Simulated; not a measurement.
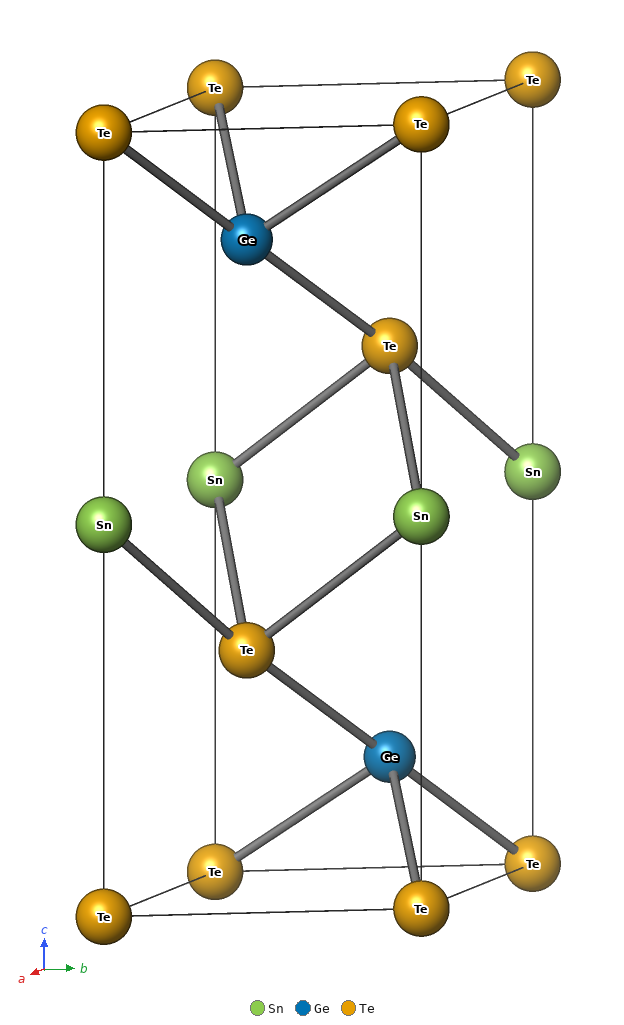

Figure: ball-and-stick view slightly off an axis. Lines trace the edges of the conventional unit cell. Cell: a = 4.34 Å, b = 4.34 Å, c = 10.67 Å, α = 90.00°, β = 90.00°, γ = 120.00°.

The structure was taken from a structure type filled with these elements by a generator (whether the compound takes this form wasn't checked). Earlier steps of the study may have refined or changed the cell and positions. An electronic-structure calculation with the program was run on it.

Q: What is this?

A: The material is SnGe2Te3. The lattice is primitive hexagonal and the space group P-3m1 (No. 164). The cell has 6 atoms, namely 1 Sn, 2 Ge, 3 Te. Sn is linked to six Te in an octahedral arrangement at about 3.2 Å. Ge is surrounded by six Te in an octahedral arrangement at about 3.0 Å. Te takes two kinds of site: 2d with three Sn and three Ge in an octahedral arrangement (about 3.2 Å to Sn, 3.0 Å to Ge); 1a with six Ge in an octahedral arrangement at about 3.0 Å. The bonds build a three-dimensional framework.

Computational set-up: DFT PBE, scalar-relativistic, plane waves, PAW, a cutoff energy of 420 eV, 12×12×4 k-points, Gaussian smearing of 0.01 eV, no spin polarisation.

Q: What does the calculation say: metal or gapped?

A: A semiconductor at this level, with a gap of 0.27 eV, indirect.

Q: How charged are the atoms, by the Bader scheme?

A: Sn +0.64 e; Ge +0.43 e; Te -0.53 to -0.43 e.

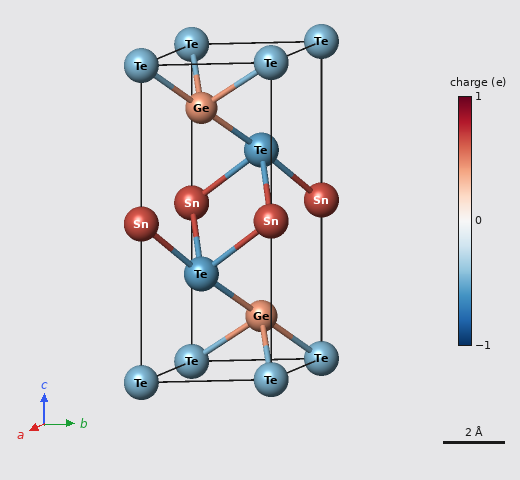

The atoms coloured by those charges. The run's cell of 6 atoms is drawn.

Q: Is this the optimised geometry for these settings?

A: Yes. All forces vanish to within 0.01 eV/Å. The pressure is 0.0 GPa, close to zero.

The PBE single point behind this (6 atoms in its input) took 6.9 min on one thread of AMD EPYC (Zen 3), with a peak memory of 1.1 GiB. The command was `dft run input.yaml --threads 1 --pin off --max-ram 2560MiB --backend cpu --events-out ev --progress --plain --runs-dir out`. The host was shared, and the program was a development build.
